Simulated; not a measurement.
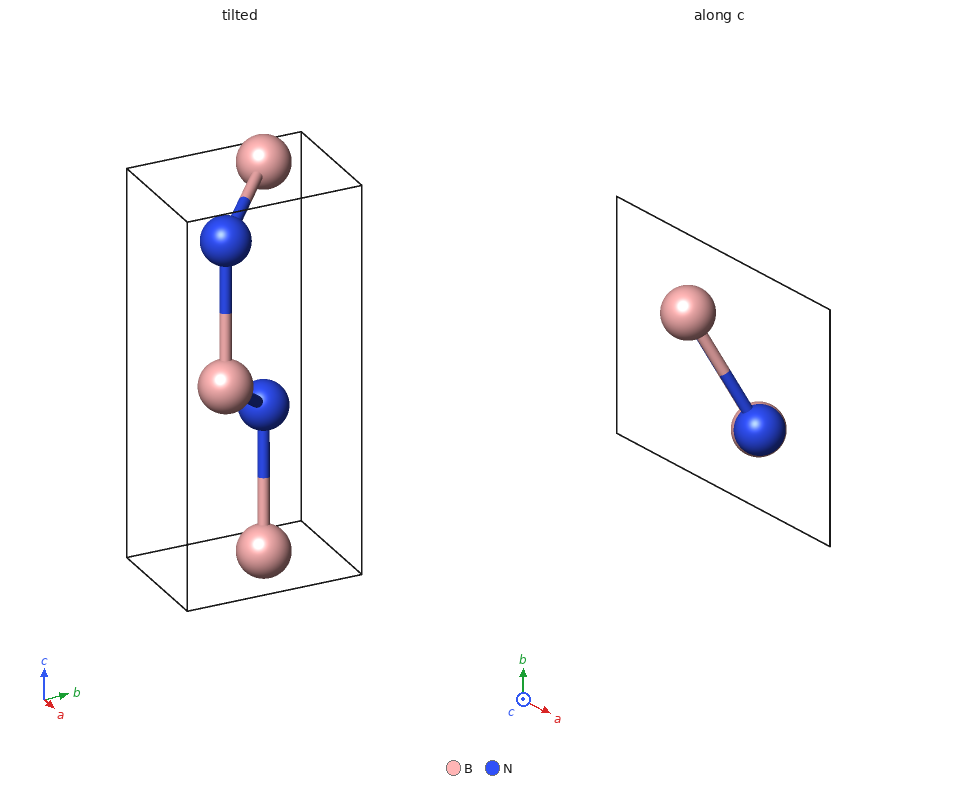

Figure: ball-and-stick view slightly off an axis and along the c axis. One unit cell is framed, with atoms on its boundary repeated.

BN, a = 2.545 Å, b = 2.493 Å, c = 4.208 Å, α = 90.00°, β = 90.00°, γ = 118.00°. Strictly the space group is P2_1 (No. 4, within 0.01 Å). It is a distorted form of a primitive hexagonal structure, space group P6_3mc (No. 186) within 0.25 Å: wurtzite. Provenance: a structure type filled with these elements by a generator (whether the compound takes this form wasn't checked). The cell was then strained or its atoms displaced on purpose. A calculation with the program used it as input.

This one geometry was computed with an electronic-structure code (DFT, plane waves, PAW) at three levels of theory: r2SCAN, PBE and HSE06. It was relaxed with r2SCAN and then strained.

### Which level gives the highest pressure at this volume, and what does that say about its equilibrium volume?

Highest: PBE (5.2 GPa), which points to the largest equilibrium volume. Lowest, with the smallest volume: HSE06 (-3.9 GPa). Levels within 0.5 GPa of each other can't be told apart.

### How does the band gap change with the level of theory?

PBE: a gap of 5.02 eV, indirect; r2SCAN: a gap of 5.57 eV, indirect; HSE06: a gap of 6.36 eV, indirect.

### Collect the results in a table.

| level | cutoff (eV) | k-mesh of the run's cell | gap (eV) | pressure (GPa) |
| --- | --- | --- | --- | --- |
| r2SCAN | 500 | 12×12×6 | 5.57 | 0.6 |
| PBE | 420 | 12×12×6 | 5.02 | 5.2 |
| HSE06 | 420 | 9×9×4 | 6.36 | -3.9 |

Gaps are taken on the k-mesh, the band path or extra points of each run.

Wall-clock times with 4 atoms in the input: PBE single point, 2.4 s; r2SCAN single point, 6.1 s; HSE06 single point, 29 s. They ran on 4 threads (processor not recorded). Each time covers all that its run computed. The program was a development build.
